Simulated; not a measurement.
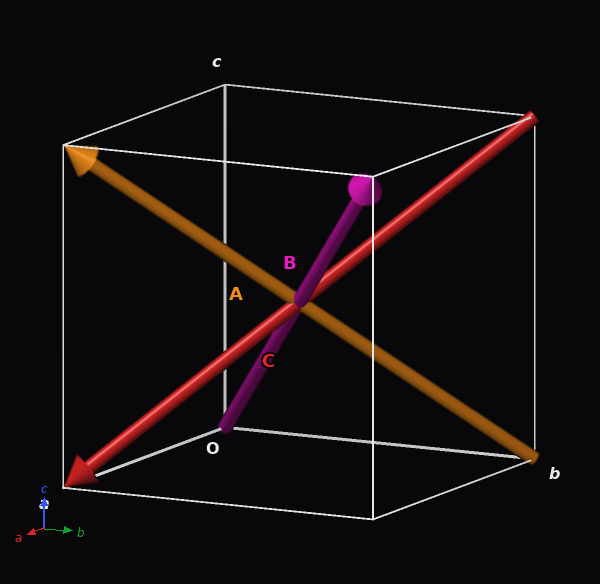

For SnPt3, the end point of a relaxation (final pressure about 23 GPa) with DFT, PAW plane waves, pbe; the starting structure was generated, so it need not be a known form of this composition: each arrow starts at a corner of the unit cell and ends on its surface; where a tip isn't a corner, dashed lines run from it parallel to the axes. The drawing is computed from the coordinates (standard cell, symmetry found to 0.002 Å).

a = 3.941 Å, b = 3.941 Å, c = 3.941 Å, α = 90.00°, β = 90.00°, γ = 90.00°.

**Which lattice directions are drawn?**

Arrow A runs from (0, 1, 0) to (1, 0, 1), so [1 −1 1]; Arrow B runs from (0, 0, 0) to (1, 1, 1), so [1 1 1]; Arrow C runs from (0, 1, 1) to (1, 0, 0), so [1 −1 −1].

**How long is the vector ua + vb + wc in each case, and what angles do the directions make?**

A 6.826 Å; B 6.826 Å; C 6.826 Å. A–B: 70.5°. A–C: 70.5°. B–C: 109.5°.

Time and hardware: the run behind this (4 atoms in its input) took 9 s of wall time on 2 threads of Arm Neoverse V2. The host was shared, so the time is rough. The program was a development build.
